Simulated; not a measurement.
System: Lu, space group Im-3m, 1 atom in the cell.

```xyz
1
Lattice="-1.9500 1.9500 1.9500 1.9500 -1.9500 1.9500 1.9500 1.9500 -1.9500" Properties=species:S:1:pos:R:3 pbc="T T T"
Lu    0.0000    0.0000    0.0000
```

Computed with an electronic-structure code: DFT, PBE, all-electron PAW with datasets made for the crystal, scalar-relativistic, no spin polarisation, 15×15×15 k mesh.

What will the band structure look like? The path is Γ–H–N–Γ–P–H–P–N.

A metal: 2 bands cross the Fermi level along this path. Bands cross the Fermi level on Γ–H, H–N, Γ–P, P–H, H–P and P–N, and not on N–Γ. At N the nearest levels lie 2.51 eV below and 0.39 eV above the Fermi level.

Spin-orbit coupling is left out, which matters for Lu.

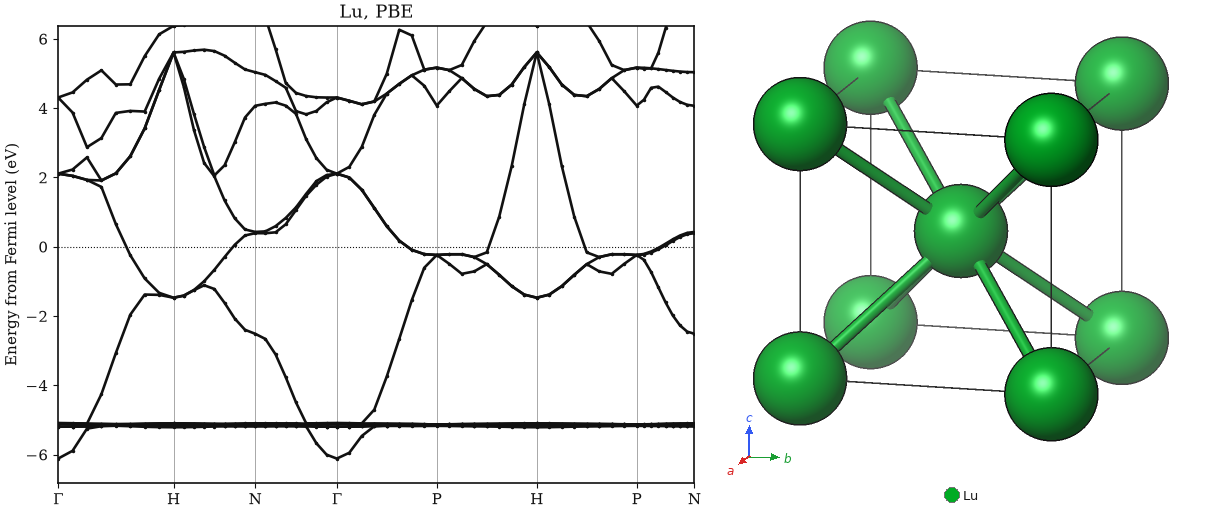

Band structure, beside the structure. Energies are counted from the Fermi level. The path runs straight from each named point to the next.

Run time: the run behind this took 7.2 s of wall time on one thread of AMD EPYC 9R45 (Zen 5), with a peak memory of 0.52 GiB. The host was shared with other jobs. The program was a development build.
